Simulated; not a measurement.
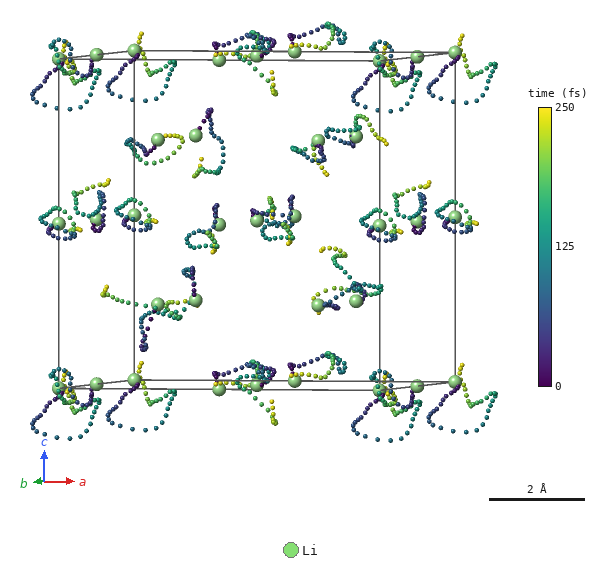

First-principles dynamics of a 16-atom cell of Li, 250 fs long. The cell was cut from the bcc crystal. Dots mark each atom's position at evenly spaced times, coloured by time; spheres stand at the starting positions. Seen from a free direction in the simulation cell.

Computed with DFT PBE, scalar-relativistic, plane waves, PAW. Settings: plane-wave cutoff 420 eV; k-point mesh 2 × 2 × 2; Fermi-Dirac smearing 0.11 eV; Langevin thermostat (NVT); set temperature 1300 K; time step 1 fs; friction 0.02 per fs.

> How do the atoms move?

Root-mean-square distances from the starting positions over the second half, with the common drift of all atoms taken out: Li 0.84 Å. Against the typical shortest distance between atoms in the first frame, about 3.0 Å these are large excursions, but over 250 fs one can't yet tell strong vibration from the start of diffusion. Over the second half the temperature averages 1111 K (spread ±162 K). The potential energy still changes at the end, so equilibrium isn't shown. The potential energy in the second half lies on average 182 meV per atom above the first frame.

Limits of the set-up: the k-point mesh may be coarse for a cell with partly filled bands.

Cost: 8.8 min on 1 thread of Intel(R) Xeon(R) Platinum 8488C (Sapphire Rapids), on a shared host, peak memory 0.56 GiB.
